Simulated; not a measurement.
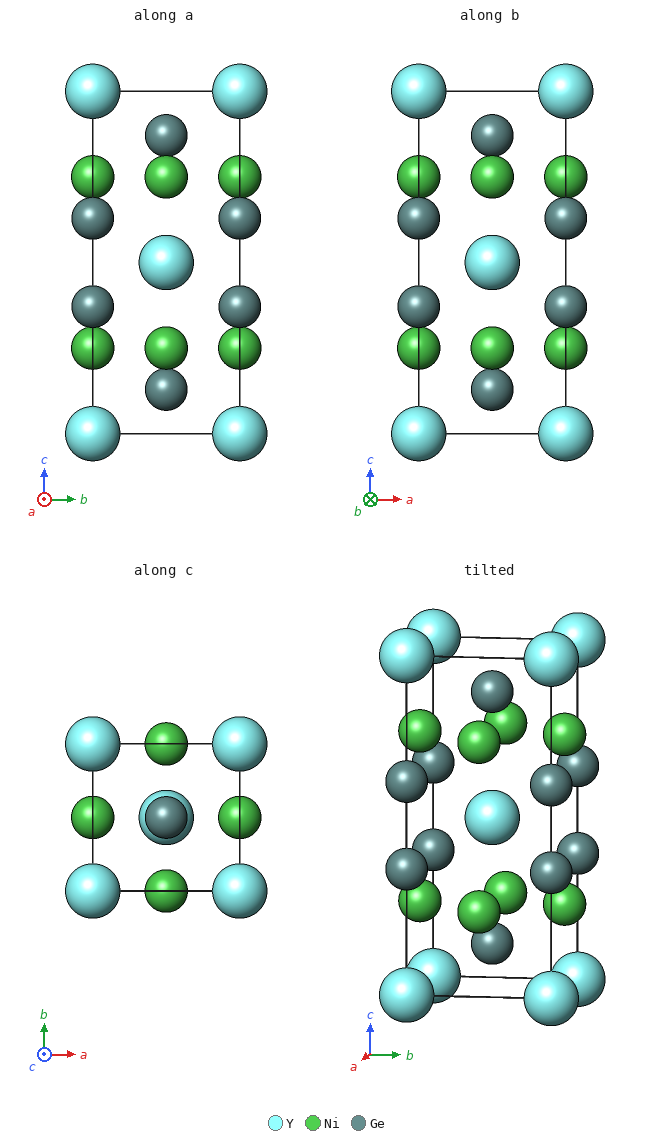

Spheres-only drawing of the structure, looking along the a axis, along the b axis, along the c axis and slightly off an axis. The conventional unit cell is outlined; an atom on or near a face, edge or corner is repeated at each equivalent position.

Lattice parameters: a = 4.154 Å, b = 4.154 Å, c = 9.671 Å, α = 90.00°, β = 90.00°, γ = 90.00°.

> Convert the drawing into a table of Wyckoff sites, with free fractional coordinates to two decimals.

Space group I4/mmm (No. 139).
```
atom  site     x     y     z
   Y    2a  0.00  0.00  0.00
  Ni    4d  0.00  0.50  0.25
  Ge    4e  0.00  0.00  0.37
```

The geometry is that of a generated cell, made by putting these elements into a known structure type (the compound may or may not exist in this form), without relaxation. It was the input of a calculation with the program.

At this level of theory the cell isn't at rest (stretched, at -8 GPa), so its distances can differ from those at equilibrium, the more so the softer the solid.

Time and hardware: the run behind this (5 atoms in its input) took 76 s (wall time) on one thread (processor not recorded). The program was a development build.
